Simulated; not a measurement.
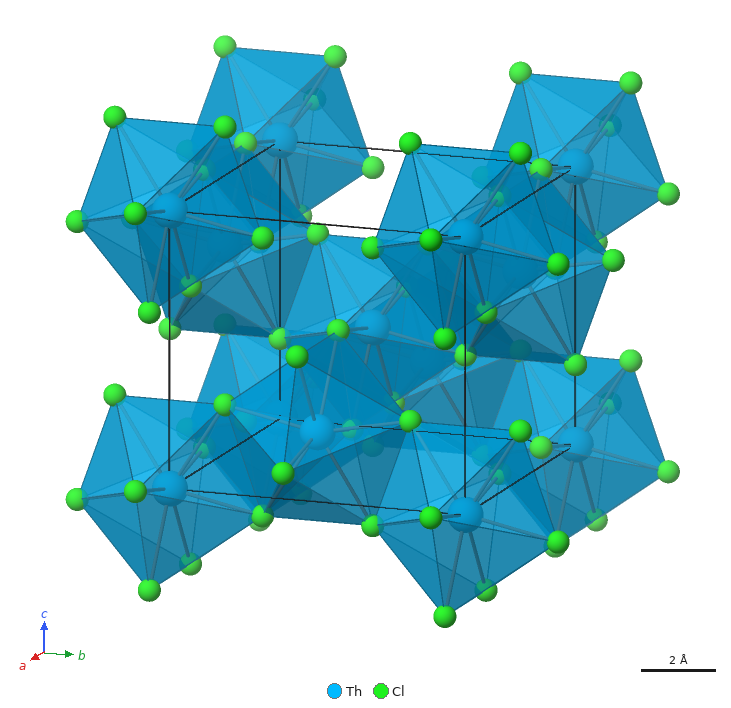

Polyhedral drawing of the structure, looking slightly off an axis. One conventional unit cell is framed, with atoms on its boundary repeated. A few atoms beyond the faces are included.

Edges and angles: a = 8.553 Å, b = 8.553 Å, c = 7.758 Å, α = 90.00°, β = 90.00°, γ = 90.00°.

The composition is ThCl₄.

**Lattice type?**

Body-centred tetragonal.

**Space group?**

I4_1/amd (No. 141), with Th on 4a and Cl on 16h.

**Is the bonded network molecular, chain-like, layered or three-dimensional?**

The bonds build a three-dimensional framework.

The initial geometry was a structure type known for this compound. It was relaxed at fixed volume with DFT PBE, scalar-relativistic, plane waves, PAW.

The PBE fixed-volume relaxation behind this (10 atoms in its input) took 8.3 s of wall time on 8 threads of Arm Neoverse V1, with a peak memory of 1.1 GiB. The host was shared with other jobs. The program was a development build.
